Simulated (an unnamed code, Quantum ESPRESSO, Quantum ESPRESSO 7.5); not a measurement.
## Ballistic transmission: 2 layers of Li in Mo(110), on the host's sites

Aim: the zero-bias transmission with pwcond for this junction: 2 layers of Li in Mo(110), on the host's sites.

Method: plane-wave DFT, PBEsol, GBRV ultrasoft pseudopotentials (cross-check by the unnamed code with PAW datasets), in Quantum ESPRESSO 7.5.

### 1. The structure

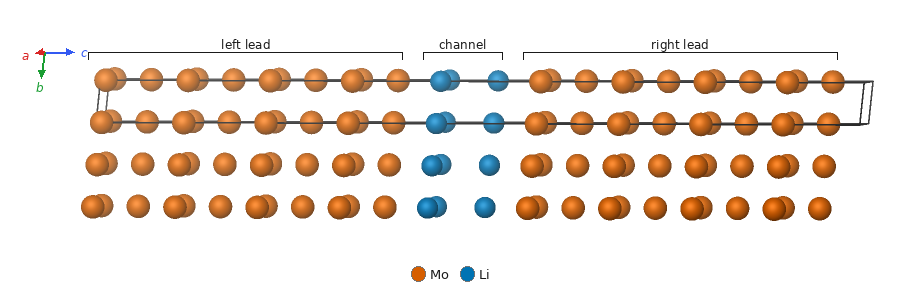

The starting structure, seen from the side, with the c axis across the page (molybdenum orange, lithium blue). 1×3×1 cells are drawn. Some periodic images of atoms are drawn too.

The cell holds 18 atoms: 16 Mo and 2 Li. Its edges and angles: a = 3.160 Å, b = 2.737 Å, c = 41.517 Å, α = 90.0°, β = 90.0°, γ = 54.7°. It derives from Mo. Regions: left lead, 8 atoms (8 Mo); channel, 2 atoms (2 Li); right lead, 8 atoms (8 Mo). The structure is stacked along c, and the current runs across the ab planes.

### 2. Self-consistent run

One periodic cell holds a stretch of lead, the junction and more lead; the atoms stay as built.

The input, scf.in:

```
&control
  prefix = 'scf'
  outdir = './out'
  pseudo_dir = './pseudo'
  calculation = 'scf'
  tprnfor = .true.
/
&system
  ibrav = 0
  nat = 18
  ntyp = 2
  ecutwfc = 40
  ecutrho = 200
  occupations = 'smearing'
  smearing = 'mv'
  degauss = 0.01
/
&electrons
  conv_thr = 1e-07
  mixing_beta = 0.25
  electron_maxstep = 120
  mixing_mode = 'local-TF'
/
ATOMIC_SPECIES
  Mo  95.9500  mo_pbesol_v1.uspp.F.UPF
  Li  6.9400  li_pbesol_v1.4.uspp.F.UPF
CELL_PARAMETERS angstrom
  3.16000000000000 0.00000000000000 0.00000000000000
  1.58000000000000 2.23445742854949 0.00000000000000
  0.00000000000000 0.00000000000000 41.51654251728716
ATOMIC_POSITIONS crystal
  Mo  0.000000000000 0.000000000000 0.000000000000
  Mo  0.500000000000 0.000000000000 0.053820893867
  Mo  0.000000000000 0.000000000000 0.107641787734
  Mo  0.500000000000 0.000000000000 0.161462681601
  Mo  0.000000000000 0.000000000000 0.215283575468
  Mo  0.500000000000 0.000000000000 0.269104469335
  Mo  0.000000000000 0.000000000000 0.322925363202
  Mo  0.500000000000 0.000000000000 0.376746257069
  Li  0.000000000000 0.000000000000 0.438373128535
  Li  0.500000000000 0.000000000000 0.507805977598
  Mo  0.000000000000 0.000000000000 0.569432849064
  Mo  0.500000000000 0.000000000000 0.623253742931
  Mo  0.000000000000 0.000000000000 0.677074636798
  Mo  0.500000000000 0.000000000000 0.730895530665
  Mo  0.000000000000 0.000000000000 0.784716424532
  Mo  0.500000000000 0.000000000000 0.838537318399
  Mo  0.000000000000 0.000000000000 0.892358212266
  Mo  0.500000000000 0.000000000000 0.946179106133
K_POINTS automatic
  9 11 1 0 0 0
```

On the command line:

```sh
$ OMP_NUM_THREADS=1 mpirun -n 4 pw.x -nk 4 -in scf.in > scf.out
```

The log of the run:

```text
Program PWSCF v.7.5 starts
[citation notice left out]

     Parallel version (MPI & OpenMP), running on       4 processor cores
     Number of MPI processes:                 4
     Threads/MPI process:                     1

     MPI processes distributed on     1 nodes
[...]
Current dimensions of program PWSCF are:
     Max number of different atomic species (ntypx) = 10
     Max number of k-points (npk) =  40000
     Max angular momentum in pseudopotentials (lmaxx) =  4
     Message from routine setup:
     using ibrav=0 with symmetry is DISCOURAGED, use correct ibrav instead

     K-points division:     npool     =       4
     Subspace diagonalization in iterative solution of the eigenvalue problem:
     a serial algorithm will be used

     G-vector sticks info
     --------------------
     sticks:   dense  smooth     PW     G-vecs:    dense   smooth      PW
     Sum         399     321    115                94507    67503   13635

     Using Slab Decomposition

     bravais-lattice index     =            0
     lattice parameter (alat)  =       5.9715  a.u.
     unit-cell volume          =    1978.2307 (a.u.)^3
     number of atoms/cell      =           18
     number of atomic types    =            2
     number of electrons       =       230.00
     number of Kohn-Sham states=          138
     kinetic-energy cutoff     =      40.0000  Ry
     charge density cutoff     =     200.0000  Ry
     scf convergence threshold =      1.0E-07
     mixing beta               =       0.2500
     number of iterations used =            8  local-TF  mixing
     Exchange-correlation= SLA  PW   PSX  PSC
                           (   1   4  10   8   0   0   0)

     celldm(1)=   5.971535  celldm(2)=   0.000000  celldm(3)=   0.000000
     celldm(4)=   0.000000  celldm(5)=   0.000000  celldm(6)=   0.000000

     crystal axes: (cart. coord. in units of alat)
               a(1) = (   1.000000   0.000000   0.000000 )
               a(2) = (   0.500000   0.707107   0.000000 )
               a(3) = (   0.000000   0.000000  13.138146 )

     reciprocal axes: (cart. coord. in units 2 pi/alat)
               b(1) = (  1.000000 -0.707107  0.000000 )
               b(2) = (  0.000000  1.414214  0.000000 )
               b(3) = (  0.000000  0.000000  0.076114 )

     PseudoPot. # 1 for Mo read from file:
     ./pseudo/mo_pbesol_v1.uspp.F.UPF
     Pseudo is Ultrasoft + core correction, Zval = 14.0
     Generated by new atomic code, or converted to UPF format
     Using radial grid of  889 points,  6 beta functions with:
                l(1) =   0
                l(2) =   0
                l(3) =   1
                l(4) =   1
                l(5) =   2
                l(6) =   2
     Q(r) pseudized with  6 coefficients,  rinner =    1.000   1.000   1.000
                                                       1.000   1.000

     PseudoPot. # 2 for Li read from file:
     ./pseudo/li_pbesol_v1.4.uspp.F.UPF
     Pseudo is Ultrasoft, Zval =  3.0
     Generated by new atomic code, or converted to UPF format
     Using radial grid of  751 points,  5 beta functions with:
                l(1) =   0
                l(2) =   0
                l(3) =   0
                l(4) =   1
                l(5) =   1
     Q(r) pseudized with 10 coefficients,  rinner =    1.150   1.150   1.150

     atomic species   valence    mass     pseudopotential
     Mo               14.00    95.95000     Mo( 1.00)
     Li                3.00     6.94000     Li( 1.00)

      4 Sym. Ops. (no inversion) found

   Cartesian axes

     site n.     atom                  positions (alat units)
         1        Mo     tau(   1) = (   0.0000000   0.0000000   0.0000000  )
         2        Mo     tau(   2) = (   0.5000000   0.0000000   0.7071068  )
         3        Mo     tau(   3) = (   0.0000000   0.0000000   1.4142136  )
         4        Mo     tau(   4) = (   0.5000000   0.0000000   2.1213203  )
         5        Mo     tau(   5) = (   0.0000000   0.0000000   2.8284271  )
         6        Mo     tau(   6) = (   0.5000000   0.0000000   3.5355339  )
         7        Mo     tau(   7) = (   0.0000000   0.0000000   4.2426407  )
         8        Mo     tau(   8) = (   0.5000000   0.0000000   4.9497475  )
         9        Li     tau(   9) = (   0.0000000   0.0000000   5.7594103  )
        10        Li     tau(  10) = (   0.5000000   0.0000000   6.6716293  )
        11        Mo     tau(  11) = (   0.0000000   0.0000000   7.4812921  )
        12        Mo     tau(  12) = (   0.5000000   0.0000000   8.1883989  )
        13        Mo     tau(  13) = (   0.0000000   0.0000000   8.8955057  )
        14        Mo     tau(  14) = (   0.5000000   0.0000000   9.6026125  )
        15        Mo     tau(  15) = (   0.0000000   0.0000000  10.3097192  )
        16        Mo     tau(  16) = (   0.5000000   0.0000000  11.0168260  )
        17        Mo     tau(  17) = (   0.0000000   0.0000000  11.7239328  )
        18        Mo     tau(  18) = (   0.5000000   0.0000000  12.4310396  )

     number of k points=    50  Marzari-Vanderbilt smearing, width (Ry)=  0.0100
                       cart. coord. in units 2pi/alat
        k(    1) = (   0.0000000   0.0000000   0.0000000), wk =   0.0202020
        k(    2) = (   0.0000000   0.1285649   0.0000000), wk =   0.0404040
        k(    3) = (   0.0000000   0.2571297   0.0000000), wk =   0.0404040
        k(    4) = (   0.0000000   0.3856946   0.0000000), wk =   0.0404040
        k(    5) = (   0.0000000   0.5142595   0.0000000), wk =   0.0404040
        k(    6) = (   0.0000000   0.6428243   0.0000000), wk =   0.0404040
        k(    7) = (   0.1111111  -0.0785674   0.0000000), wk =   0.0404040
        k(    8) = (   0.1111111   0.0499974   0.0000000), wk =   0.0404040
        k(    9) = (   0.1111111   0.1785623   0.0000000), wk =   0.0404040
        k(   10) = (   0.1111111   0.3071272   0.0000000), wk =   0.0404040
[...]
k(   50) = (   0.4444444  -0.4428345   0.0000000), wk =   0.0404040

     Dense  grid:    94507 G-vectors     FFT dimensions: (  27,  24, 360)

     Smooth grid:    67503 G-vectors     FFT dimensions: (  25,  24, 320)

     Estimated max dynamical RAM per process >     459.76 MB

     Estimated total dynamical RAM >       1.73 GB

     Check: negative core charge=   -0.000002

     Initial potential from superposition of free atoms

     starting charge     229.0830, renormalised to     230.0000

     negative rho (up, down):  2.184E-05 0.000E+00
     Starting wfcs are  218 randomized atomic wfcs

     total cpu time spent up to now is       20.6 secs

[...]
18.6740  18.8765  18.9247  18.9304  19.1154  19.1309  19.2433  19.2744
    19.2901  19.3030

          k = 0.0000 0.2571 0.0000 (  8339 PWs)   bands (ev):

   -42.9983 -42.9920 -42.9795 -42.9610 -42.9395 -42.9183 -42.8997 -42.8754
   -42.8467 -42.8234 -42.8048 -42.7900 -42.7775 -42.7685 -42.6287 -42.6287
   -27.3481 -27.3450 -17.6121 -17.5778 -17.5219 -17.4483 -17.3621 -17.2681
   -17.1697 -17.0636 -16.9635 -16.9541 -16.9415 -16.9198 -16.8878 -16.8839
   -16.8509 -16.8289 -16.8118 -16.8035 -16.7953 -16.7910 -16.7872 -16.7715
   -16.7225 -16.6837 -16.6822 -16.6761 -16.6759 -16.6731 -16.6705 -16.6701
   -16.6654 -16.6624 -16.6561 -16.6259 -16.6152 -16.5870 -16.5565 -16.5534
   -16.5248 -16.5063 -16.5033 -16.4793 -16.4575 -16.4176 -16.3907 -16.3907
   -16.3850 -16.3765  12.2093  12.3196  12.4926  12.7223  12.9937  13.2887
    13.5819  13.7107  13.7823  13.8464  13.9003  14.0074  14.0812  14.1291
    14.3131  14.3198  15.5353  15.6595  15.6747  15.7725  15.8363  15.8741
    15.9792  16.0317  16.0857  16.1432  16.2156  16.2500  16.2542  16.3163
    16.3346  16.4040  16.4191  16.5114  16.5921  16.6200  16.6280  16.6352
    16.6498  16.6715  16.7538  16.7585  16.8473  16.8527  16.8839  16.9762
    16.9795  17.0324  17.1271  17.1524  17.3190  17.5006  17.6572  17.7735
    17.7814  17.8423  17.9068  17.9704  17.9859  18.0531  18.0745  18.0769
    18.1119  18.2035  18.2882  18.3632  18.3944  18.4249  18.4306  18.4391
    18.5294  18.7044

          k = 0.0000 0.3857 0.0000 (  8342 PWs)   bands (ev):

   -42.9274 -42.9218 -42.9103 -42.8931 -42.8731 -42.8536 -42.8370 -42.8150
   -42.7886 -42.7672 -42.7503 -42.7373 -42.7261 -42.7181 -42.5712 -42.5712
   -27.3361 -27.3334 -17.4960 -17.4664 -17.4185 -17.3569 -17.2883 -17.2211
   -17.1709 -17.1680 -17.1672 -17.1597 -17.1497 -17.1378 -17.1371 -17.1163
   -17.1157 -17.0961 -17.0829 -17.0603 -17.0272 -16.9889 -16.9482 -16.9408
   -16.9371 -16.9354 -16.9304 -16.9246 -16.9159 -16.9059 -16.8681 -16.8549
   -16.8009 -16.7941 -16.7791 -16.7784 -16.7544 -16.7136 -16.7124 -16.6783
   -16.6482 -16.6288 -16.6288 -16.5490 -16.5181 -16.5181 -16.4786 -16.4240
   -16.3900 -16.3807  13.0556  13.1650  13.3353  13.5570  13.7630  13.8080
    13.8469  13.9727  14.0692  14.1504  14.2971  14.3628  14.4670  14.4902
    14.5068  14.5242  14.5309  14.5609  14.5995  14.6103  14.6695  14.9145
    15.1607  15.3634  15.4818  15.5769  15.6934  15.7113  15.8816  15.9073
    16.1373  16.1670  16.3297  16.4509  16.5391  16.6113  16.7079  16.8094
    16.8974  17.1926  17.5593  17.6621  17.6842  17.8169  17.8310  17.8529
    17.8531  17.8760  17.9114  17.9491  17.9492  17.9643  17.9826  18.0644
    18.1355  18.2904  18.3276  18.4243  18.5711  18.6158  18.6617  18.6687
    18.7449  18.9214  18.9229  18.9639  19.2458  19.2483  19.2647  19.3596
    19.3781  19.4810

          k = 0.0000 0.5143 0.0000 (  8418 PWs)   bands (ev):

   -42.8615 -42.8565 -42.8459 -42.8301 -42.8115 -42.7934 -42.7788 -42.7591
   -42.7347 -42.7152 -42.6999 -42.6884 -42.6786 -42.6715 -42.5176 -42.5176
   -27.3251 -27.3228 -17.5091 -17.5019 -17.4866 -17.4645 -17.4384 -17.4124
   -17.3875 -17.3842 -17.3638 -17.3515 -17.3309 -17.3178 -17.3051 -17.2625
   -17.2610 -17.2236 -17.2099 -17.1866 -17.1636 -17.1589 -17.1571 -17.1525
   -17.1194 -17.1129 -17.0708 -17.0614 -17.0436 -17.0321 -17.0268 -16.9740
   -16.9692 -16.9182 -16.8795 -16.8701 -16.8277 -16.7908 -16.7859 -16.7594
   -16.7391 -16.7001 -16.6327 -16.6327 -16.6172 -16.5400 -16.4730 -16.4212
   -16.3881 -16.3812  13.1259  13.2282  13.2386  13.2960  13.3913  13.3944
    13.4268  13.5266  13.5291  13.6034  13.6801  13.7093  13.8348  13.8706
    13.9308  14.0587  14.0728  14.1744  14.2369  14.2587  14.4540  14.4922
    14.5227  14.7948  15.1118  15.1266  15.2342  15.4328  15.4969  15.7054
    15.8883  16.0458  16.3223  16.4474  16.7258  16.9050  17.1866  17.4126
    17.4421  17.8329  17.8445  17.9512  18.3149  18.3213  18.5003  18.5103
    18.5235  18.7797  18.7894  19.0311  19.0607  19.0930  19.2508  19.3195
    19.4060  19.4708  19.4974  19.6535  19.7326  19.7329  19.8375  19.8697
    19.9277  20.1123  20.1970  20.3275  20.3510  20.3517  20.7062  20.7474
    20.7626  20.8427

          k = 0.0000 0.6428 0.0000 (  8448 PWs)   bands (ev):

   -42.8219 -42.8173 -42.8073 -42.7923 -42.7746 -42.7574 -42.7440 -42.7256
   -42.7025 -42.6841 -42.6698 -42.6592 -42.6502 -42.6436 -42.4854 -42.4854
   -27.3185 -27.3165 -17.7055 -17.6958 -17.6765 -17.6487 -17.6155 -17.5811
   -17.5431 -17.4988 -17.4530 -17.4123 -17.3776 -17.3464 -17.3247 -17.3142
   -17.3034 -17.2981 -17.2854 -17.2842 -17.2604 -17.2432 -17.2257 -17.2044
   -17.2011 -17.1854 -17.1787 -17.1424 -17.1100 -17.0975 -17.0437 -17.0333
   -16.9869 -16.9532 -16.9378 -16.8945 -16.8627 -16.8567 -16.8246 -16.8038
   -16.7704 -16.6998 -16.6998 -16.6873 -16.6075 -16.5335 -16.4691 -16.4193
   -16.3863 -16.3808  12.8355  12.8564  12.9125  12.9267  12.9506  13.0163
    13.0435  13.1037  13.1653  13.2099  13.3079  13.3564  13.4108  13.5214
    13.5934  13.6360  13.7040  13.7931  13.8335  13.9375  14.1204  14.1237
    14.3066  14.7253  14.8555  14.9807  15.1829  15.1843  15.4643  15.6805
    15.8152  16.2108  16.2314  16.7094  16.7830  17.2462  17.3594  17.8279
    17.9782  18.3524  18.3865  18.4448  18.4882  18.5382  18.6237  18.8276
    18.9509  19.0116  19.0931  19.2282  19.2959  19.3732  19.5258  19.6771
    19.7561  19.8365  19.9699  20.4072  20.4276  20.5640  20.7517  21.0096
    21.0113  21.4341  21.5070  21.6541  21.7041  21.7816  21.7895  21.8098
    21.9348  21.9576

[...]
the Fermi energy is    18.1059 ev

!    total energy              =   -2258.06333189 Ry
     estimated scf accuracy    <       0.00000002 Ry
     smearing contrib. (-TS)   =      -0.00020205 Ry
     internal energy E=F+TS    =   -2258.06312984 Ry

     The total energy is F=E-TS. E is the sum of the following terms:
     one-electron contribution =   -4754.69377559 Ry
     hartree contribution      =    2492.21539977 Ry
     xc contribution           =    -313.66643037 Ry
     ewald contribution        =     318.08167635 Ry

     convergence has been achieved in  31 iterations

     negative rho (up, down):  6.276E-04 0.000E+00

     Forces acting on atoms (cartesian axes, Ry/au):

     atom    1 type  1   force =     0.00000000   -0.00000000   -0.00020759
     atom    2 type  1   force =     0.00000000    0.00000000    0.00084025
     atom    3 type  1   force =     0.00000000    0.00000000   -0.00071764
     atom    4 type  1   force =     0.00000000    0.00000000   -0.00036250
     atom    5 type  1   force =     0.00000000    0.00000000    0.00124250
     atom    6 type  1   force =     0.00000000    0.00000000    0.00061411
     atom    7 type  1   force =     0.00000000    0.00000000    0.01040224
     atom    8 type  1   force =     0.00000000    0.00000000   -0.01062625
     atom    9 type  2   force =     0.00000000    0.00000000   -0.00950239
     atom   10 type  2   force =     0.00000000    0.00000000    0.00953677
     atom   11 type  1   force =     0.00000000    0.00000000    0.01061291
     atom   12 type  1   force =     0.00000000    0.00000000   -0.01041190
     atom   13 type  1   force =     0.00000000    0.00000000   -0.00061561
     atom   14 type  1   force =     0.00000000    0.00000000   -0.00124953
     atom   15 type  1   force =     0.00000000    0.00000000    0.00036243
     atom   16 type  1   force =     0.00000000    0.00000000    0.00071860
     atom   17 type  1   force =     0.00000000    0.00000000   -0.00084503
     atom   18 type  1   force =     0.00000000    0.00000000    0.00020863

     Total force =     0.025101     Total SCF correction =     0.001159

[...]
=------------------------------------------------------------------------------=
   JOB DONE.
=------------------------------------------------------------------------------=
```

Elapsed: 23 min, on 4 MPI ranks of Arm Neoverse V2, shared host; peak memory 2 GiB.

This step gave:

| Property | Result |
| --- | --- |
| free energy | -30722.5167 eV |
| Fermi energy | 18.11 eV |

The program's own clock; routines nest. Time by routine:

```
     routine  wall time (s)   calls
       PWSCF           1407       1
   electrons           1380       1
     c_bands           1242      31
     cegterg           1163     403
       h_psi            608    2204
        fftw          387.5  333060
    vloc_psi          365.5    2204
      calbec          169.8    2659
    sum_band          128.8      31
  add_vuspsi          118.1    2204
       s_psi          117.9    2204
h_psi:calbec          117.8    2204
     cdiaghg          45.42    2191
    init_run          20.48       1
```

The run needed 31 iterations to bring the estimated error under 1e-07 Ry; the largest force on any atom, held or free, is 0.27 eV/Å.

[end of part 1 of 5]

[Logs are printed without paths, hosts, clocks, repeated set-up lines and the standing remarks that a program may print on its own settings, such as how far it seeks lower states.]

[Hosts, paths, dates, database ids (printed as entryN), source tags and the programs' standing remarks are cut or masked in the printed files.]

[Maps of the electrostatic potential energy from the unnamed code leave out the sawtooth potential of an applied field or a dipole correction, so their vacuum need not be flat; planar profiles and work functions include it.]
